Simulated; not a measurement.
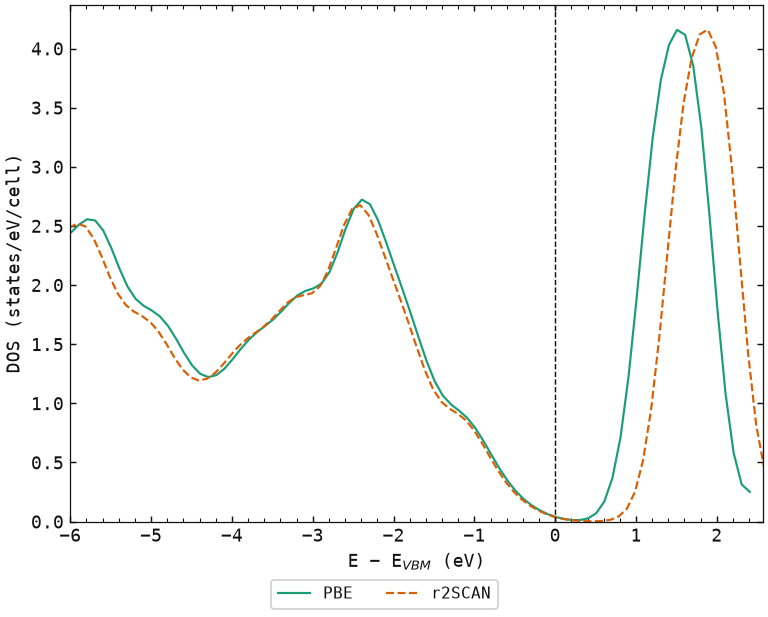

Total densities of states of TiO₂ (fluorite type before straining), space group I4/mmm, 3 atoms in the primitive cell, relaxed with r2SCAN, then under −4.82 % uniaxial x strain (a = 3.390 Å, c = 4.563 Å (tetragonal axes)), by two methods on the same cell. The DOS curves are built from the levels of the k mesh with Gaussians 0.55 eV wide, which also blur the band edges; ripples of that width can come from the mesh. Each is counted from its own valence-band top.

How do the methods compare?

Answer. PBE gives a gap of 0.62 eV and r2SCAN gives a gap of 0.98 eV.

Settings. PBE: built-in PAW set, no spin polarisation, no spin-orbit coupling, 10×10×10 k mesh, 420 eV cutoff, Fermi-Dirac smearing of 0.02 eV. r2SCAN: built-in PAW set, no spin polarisation, no spin-orbit coupling, 10×10×10 k mesh, 500 eV cutoff, fixed occupations.

Gaps are the smallest over all k points computed. The cell is at 21 GPa in PBE and 15 GPa in r2SCAN. LDA, GGA and most meta-GGA functionals understate gaps. The cell was built by a generator and needn't be a form met in nature. r2SCAN: the PAW data sets were made with another functional.

Wall-clock times with 3 atoms in the input: PBE single point, 1.1 s; r2SCAN single point, 2.5 s. They ran on 4 threads (processor not recorded). Each time covers all that its run computed. The program was a development build.
